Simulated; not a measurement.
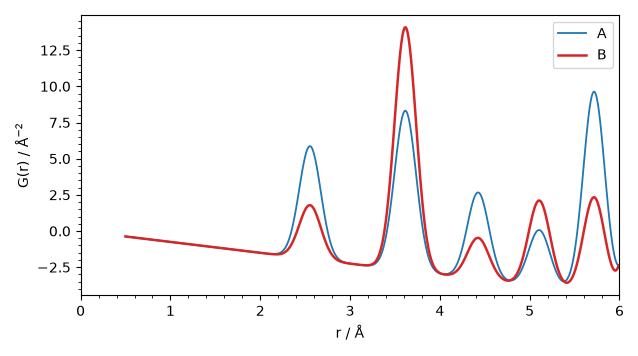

Two calculated pair distribution functions of the same structure of SnO, one with X-ray weights (atomic numbers) and one with neutron weights (tabulated coherent scattering lengths, natural isotope mix where the element has one), both with peak width σ = 0.12 Å. Basis of the simulation: the geometry relaxed with the program, DFT, PAW plane waves, pbe; the starting structure was generated, so it need not be a known form of this composition.

Q: Which curve is the neutron PDF?

A: Curve A is the neutron PDF and B the X-ray PDF. The weight that changes most is that of Sn–Sn (first at 3.62 Å): 0.74 for X-rays, 0.27 for neutrons.

Q: Give the weight with which each partial g(r) enters the total (Faber–Ziman weights, summing to 1).

A:
| pair | X-ray | neutron |
| --- | --- | --- |
| Sn–Sn | 0.74 | 0.27 |
| Sn–O | 0.24 | 0.50 |
| O–O | 0.02 | 0.23 |

Scattering lengths used: Sn 6.22 fm, O 5.80 fm.

The run behind this (2 atoms in its input) took 8.8 s (wall time) on 2 threads of Arm Neoverse V1. Launch command: `dft run input.yaml --threads 2 --pin off --max-ram 3584MiB --backend cpu --events-out ev --progress --plain --runs-dir out`. The host was shared with other jobs. The program was a development build.
